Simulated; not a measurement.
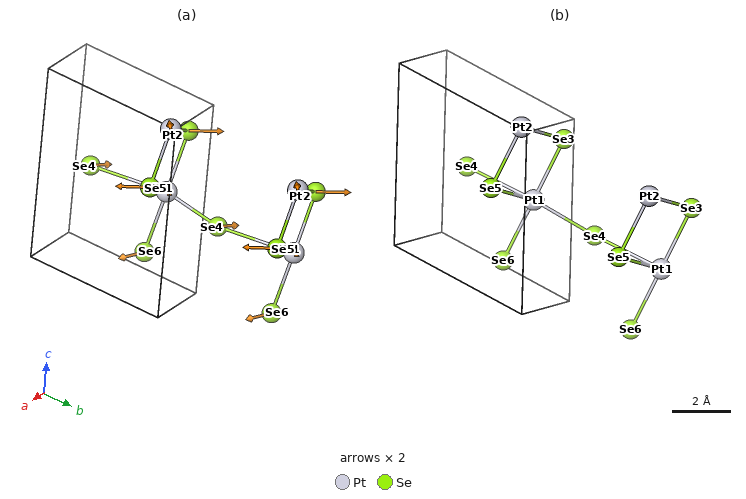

The structure of a crystal of PtSe$_{2}$ (built on the anatase type) before (left) and after (right) a relaxation, at one scale. The orange arrows give the displacements (the part carried along by the change of the cell is left out), magnified 2 times.

A ball-and-stick model of the cell of the calculation, reduced to other axes, repeated 1 × 2 × 1 with one cell outlined, seen slightly off an axis. Lengths and directions refer to the drawn axes.

Case: shaken.

All numbers below come from DFT, PBEsol, plane waves, PAW.

Input file:
```yaml
crystal:
  lattice:
    - [-2.4975036607, 2.5562071958, 5.80293216]
    - [2.5318700334, -2.4195326081, 5.7588620597]
    - [2.4617901345, 2.383819082, -5.7440584636]
  atoms:
    - { symbol: Pt, position: [0.7049185261, 0.2117984943, 0.4255711538] }
    - { symbol: Pt, position: [0.0286846442, 0.0438954957, 0.0572308946] }
    - { symbol: Se, position: [0.5411352385, 0.0466081515, 0.4957783713] }
    - { symbol: Se, position: [0.7913440084, 0.8273676131, 0.0564088049] }
    - { symbol: Se, position: [0.2437655294, 0.2166350246, 0.0513107531] }
    - { symbol: Se, position: [0.9844685249, 0.4124940235, 0.4839965224] }
kpoints:
  mp_grid: { grid: [6, 6, 6] }
hamiltonian:
  xc: pbesol
scf:
  occupations: { method: fermi_dirac, width: 0.05 }
relax:
  f_tol: 0.01
  cell: {}
  max_steps: 120
```

Command:
```bash
dft run input.yaml --threads 2 --pin off --max-ram 2211MiB --backend cpu --events-out ev --progress --plain --runs-dir out
```

Q: Summarise the run.

A: The run was cut off at its time limit before the relaxation converged, so the last structure is only a point on the way. Se3 moves most relative to the cell: 0.64 Å roughly along [0 3 1]. Largest moves by element: Se 0.64 Å, Pt 0.20 Å. The drawn cell changes as follows: a 4.941 → 4.759 Å (−3.7 %), b 4.994 → 5.073 Å (+1.6 %), c 6.689 → 6.399 Å (−4.3 %), α 111.3° → 117.0°, β 110.1° → 101.5°, γ 90.8° → 102.7°; the volume changes by −11.6 %. Among the contacts that change: Se3–Se5 4.655 → 3.199 Å, Se3–Se6 3.938 → 3.044 Å, Se4–Se5 3.853 → 3.044 Å, Se3–Se6 (another image) 3.710 → 2.949 Å. Among the angles between lasting bonds that change: Se3–Pt2–Se6 97.2° → 137.1°, Se4–Pt1–Se5 106.0° → 137.0°, Se4–Pt1–Se5 90.0° → 68.4°. The space group (tolerance 0.01 Å) goes from P1 (No. 1) to P-1 (No. 2). Over 18 accepted moves (23 points after the start) the energy falls by 3.350 eV per cell of the calculation. The largest force component goes from 5.8 to 0.02 eV/Å. Pressure: 16.23 GPa at the start and −0.09 GPa at the end. The line search rejected the trial steps at points 10, 13, 14, 19, 20 of the run, counted from 0.

Run time: the PBEsol relaxation behind this (6 atoms in its input) was stopped at its time limit after 25 min of wall time on 2 threads of Intel Xeon at 2.5 GHz (Skylake/Cascade Lake), with a peak memory of 0.95 GiB. The host was shared with other jobs. The program was a development build.
